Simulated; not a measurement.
Geometry relaxation, with input and output: B4SeN4 (part 1 of 3)

The run: geometry relaxation of B4SeN4 (slab, 9 atoms in the cell). Method and program: DFT PBE+D3(BJ), scalar-relativistic, plane waves, PAW, PAW set soft_1, spin-polarised.

The input holds or restrains some coordinates. Forces given for the steps count only the free coordinates. Figures and captions count atoms from 1; the log counts them from 0 in places.

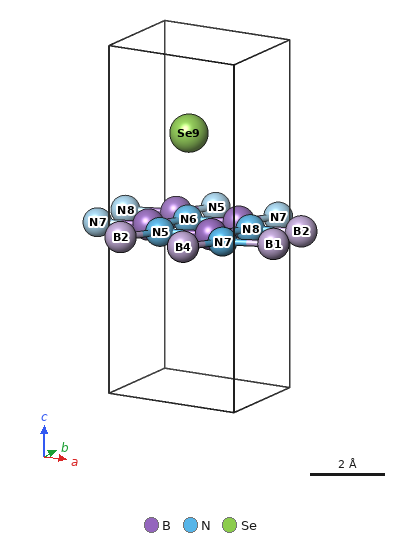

Figure 1. The input geometry (ball-and-stick view of the cell of the calculation, with the vacuum cut short, seen slightly off an axis; neighbours outside the cell are drawn fainter; atoms are numbered from 1 in the order of the input). An atom can appear more than once, as a periodic image.

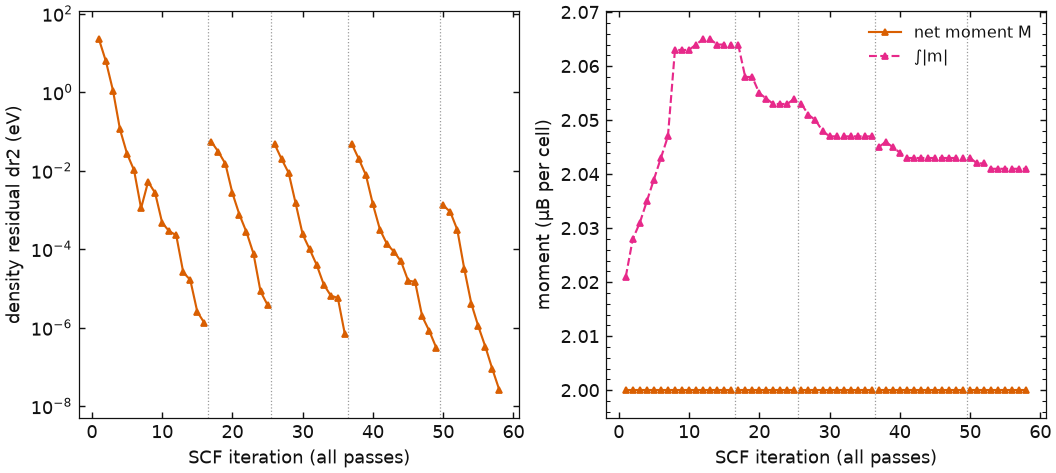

Figure 2. Convergence of the self-consistent field: density residual dr2 and magnetic moment against the SCF iteration. The dotted lines part the SCF passes of the relaxation: geometry steps, rejected trials and re-solves on a re-selected basis. The 5 passes take 9 to 16 iterations each, 58 in all. The net moment stays at 2.0 μB per cell.

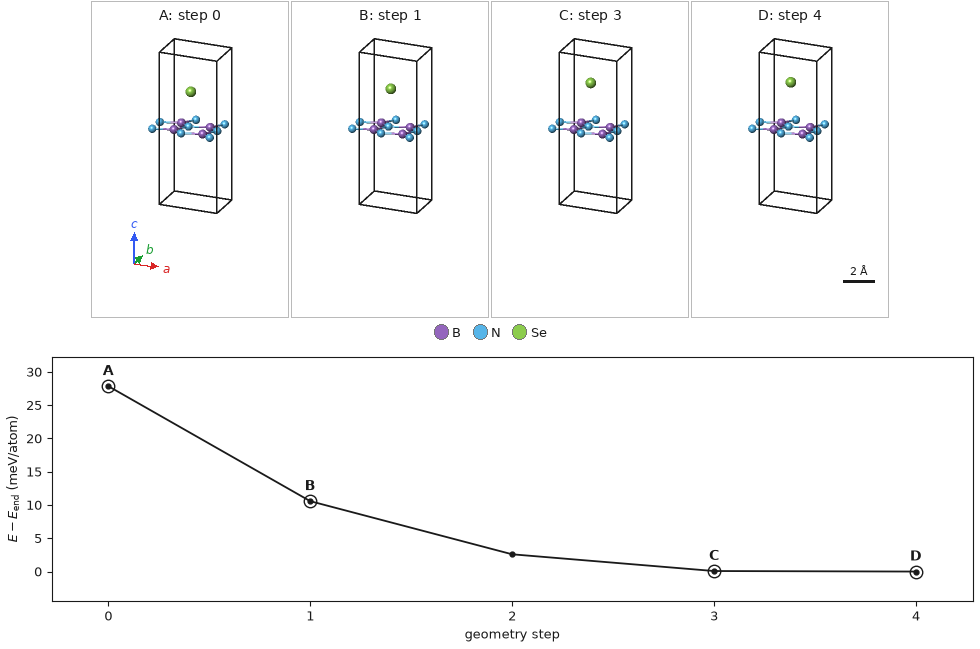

Figure 3. Frames of the restrained relaxation (ball-and-stick view of the cell of the calculation, with the vacuum cut short, with bonded neighbours outside it, seen slightly off an axis) above the curves, on which the letters mark them (the first geometry is step 0 here and step 1 in the log).

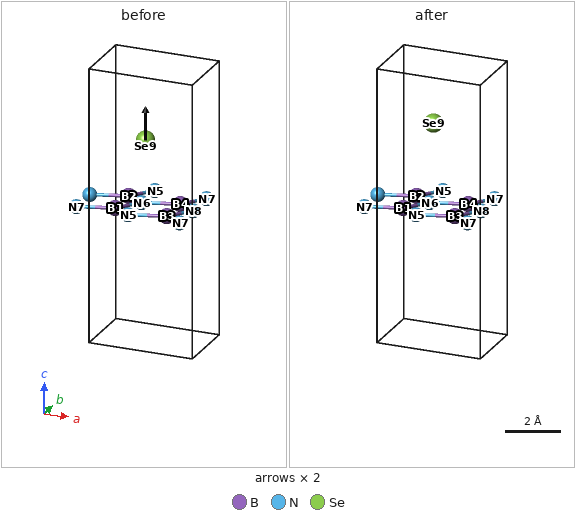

Figure 4. Before (left) and after (right) the restrained relaxation, at one scale (ball-and-stick view of the cell of the calculation, with the vacuum cut short, with bonded neighbours outside it, seen slightly off an axis). The black arrows give the displacements, magnified 2 times. Over 4 geometry steps the energy falls by 27.9 meV per atom. Largest force component: 1.1 eV/Å at the start, 0.0037 eV/Å at the end. The atom that moves furthest is Se9 (0.63 Å). B and N stay in place. The cell doesn't change. (Atoms are counted from 1 in the order of the input.)

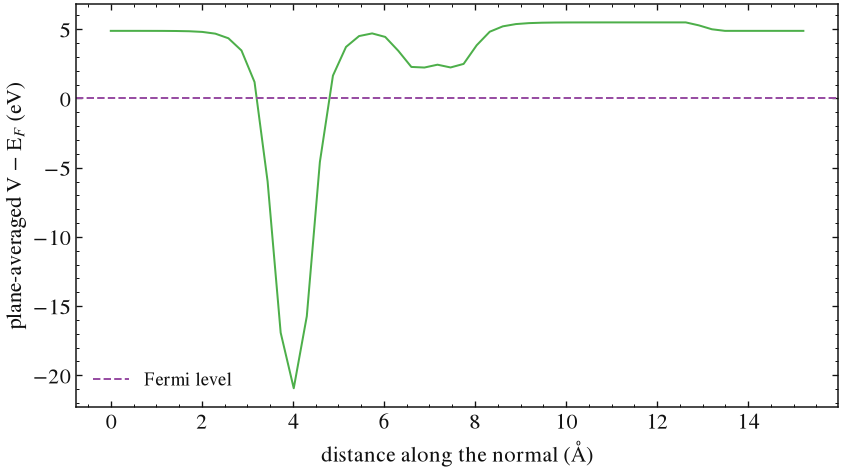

Figure 5. Plane average of the electrostatic potential energy of an electron across the cell, from the Fermi level. The vacuum level lies 5.49 eV above the Fermi level on the upper side and 4.88 eV on the lower.

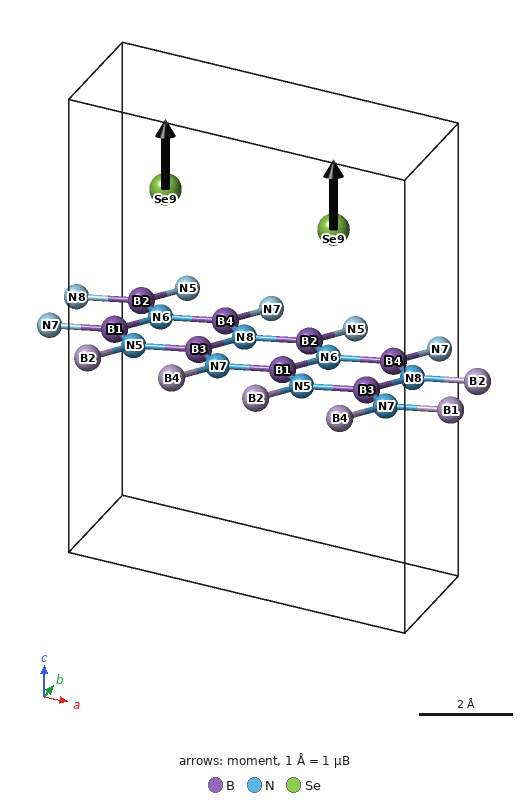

Figure 6. Magnetic moments of the sites as black arrows (ball-and-stick view of the 2 × 1 repeat of the cell, with the vacuum cut short, seen slightly off an axis; neighbours outside the cell are drawn fainter; atoms are numbered from 1 in the order of the input); small moments hardly show. The run is collinear, so the axis drawn is arbitrary. Site moments: Se9 (1.57 μB). They are counted near the atoms and needn't add up to the moment of the cell.

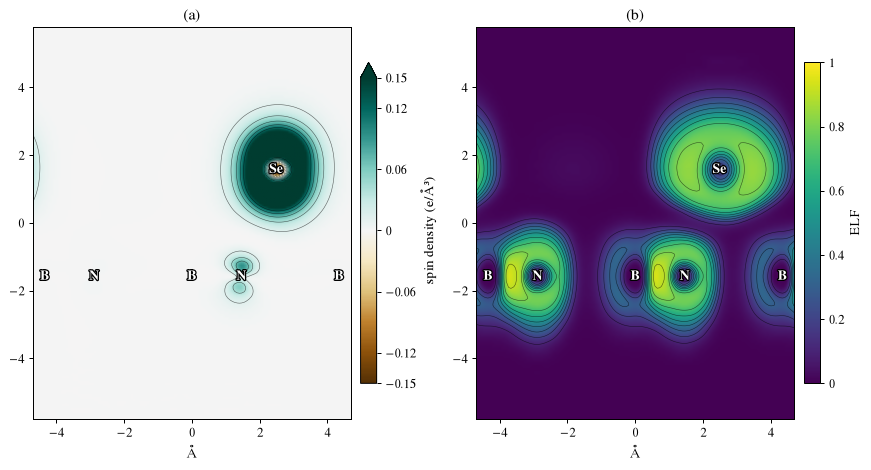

Figure 7. (a) spin density (up minus down); (b) electron localisation function on the (110) plane of the calculation cell, a cut from vacuum to vacuum. The spin density sits on Se: +1.6 μB in one cell of 9 atoms: a single local moment. The cell of the calculation (9 atoms) carries 2.0 μB net. In a PAW calculation such maps are meaningful between the atoms, not at the nuclei.

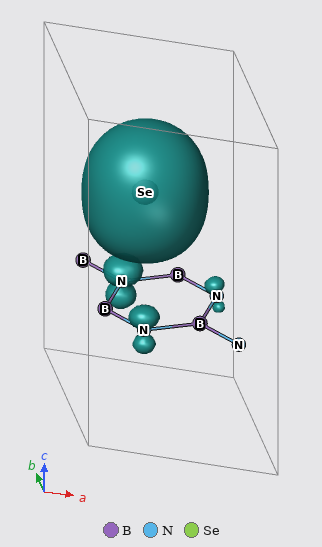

Figure 8. Isosurfaces of the spin density (up minus down) at +0.015 (teal) and −0.015 e/Å³ (pink), seen at an oblique angle. Sticks mark near contacts. The spin density sits on Se: +1.6 μB in one cell of 9 atoms: a single local moment. The cell of the calculation (9 atoms) carries 2.0 μB net.

The input that produced these results follows, with the program's output.

Input file
```yaml
crystal:
  lattice:
    - [5.016356561, -1.0e-10, 0.0]
    - [-2.5081782804, 4.3442922163, 0.0]
    - [0.0, 0.0, 15.5]
  atoms:
    - { symbol: B, position: [0.1666666667, 0.3333333333, 0.2580645161] }
    - { symbol: B, position: [0.1666666667, 0.8333333333, 0.2580645161] }
    - { symbol: B, position: [0.6666666667, 0.3333333333, 0.2580645161] }
    - { symbol: B, position: [0.6666666667, 0.8333333333, 0.2580645161] }
    - { symbol: "N", position: [0.3333333333, 0.1666666667, 0.2580645161] }
    - { symbol: "N", position: [0.3333333333, 0.6666666667, 0.2580645161] }
    - { symbol: "N", position: [0.8333333333, 0.1666666667, 0.2580645161] }
    - { symbol: "N", position: [0.8333333333, 0.6666666667, 0.2580645161] }
    - { symbol: Se, position: [0.4166666667, 0.5, 0.4206451613], spin: 2.0 }
basis:
  ecutwfc: 420
kpoints:
  mp_grid: { grid: [6, 6, 1] }
hamiltonian:
  xc: pbe
  pseudopotentials: { kind: paw, paw: { folder: soft_1 } }
  dispersion: d3bj
scf:
  occupations: { method: gaussian, width: 0.05 }
output:
  forces: true
  eigenvalues: true
  populations: true
  write_density: true
  write_potential: true
  elf: true
  volumetric_format: npy
magnetization:
  spin_polarized: true
relax:
  adjacent_minimum: "off"
  f_tol: 0.025
  max_steps: 16
  constraints: [{ sites: [0, 1, 2, 3, 4, 5, 6, 7] }, { sites: [8], fix: xy }]
efield:
  axis: 3
  dipole_correction: true
  ramp_width: 0.04
```

Launched with:
```bash
dft run input.yaml --threads 1 --pin off --max-ram 3072MiB --backend cpu --events-out ev --progress --plain --runs-dir out
```

Output
```
Engine: dft, aarch64-unknown-linux-gnu
Pseudopotentials: kind: paw
Pseudopotential: B, paw, valence charge 3, recommended cutoff 420 eV (normal), [file]
Pseudopotential: N, paw, valence charge 5, recommended cutoff 420 eV (normal), [file]
Pseudopotential: Se, paw, valence charge 16, recommended cutoff 420 eV (normal), [file]
Functional definition: PBE
  parameter kappa = 0.804
  parameter beta = 0.06672455060314922
  exchange = pbe_x(kappa = kappa, mu = beta*pi^2/3)
  correlation = pbe_c(beta = beta)
Crystal: 9 atoms, lattice volume = 337.784 Å³
Basis set: ecut = 420 eV, 6645 PW (Γ), exchange–correlation on 72×72×216 points (8 copies of the dense FFT grid, shifted against one another)
Bands: 34, of which v1, the nominal top of the filled ones, is band 24 counted from 1 (23 counted from 0)
Symmetry: 1 space group operations
k-points: 20 of 36 (time reversal used)
Non-local potential: B, projectors of the file, l = 0: 2, l = 1: 2, l = 2: 1
Non-local potential: N, projectors of the file, l = 0: 2, l = 1: 2, l = 2: 1
Non-local potential: Se, projectors of the file, l = 0: 2, l = 1: 2, l = 2: 3, l = 3: 1
PAW form: soft (Blöchl's): semilocal exchange-correlation on the pseudo side does not see the compensation charge
PAW one-centre angular grid: B, 110 points (default); XC on 64 Gauss nodes
PAW one-centre angular grid: N, 110 points (default); XC on 64 Gauss nodes
PAW one-centre angular grid: Se, 590 points (default); XC on 64 Gauss nodes
Initial density: superposition of atomic densities (neutral atoms: chi_scale 0, normalization atom)
Starting moments: Σ|m| = 2 μB on 1 of 9 sites
Initial wavefunctions: pseudopotential atomic-orbital guess
Functional: x = pbe(κ = 0.804, μ = 0.2195149727645171), c = pbe(β = 0.06672455060314922)
```

Run time: the PBE+D3(BJ) relaxation behind this (9 atoms in its input) took 12 min (wall time) on one thread of Arm Neoverse N1, with a peak memory of 0.73 GiB. The host was shared, and the program was a development build.
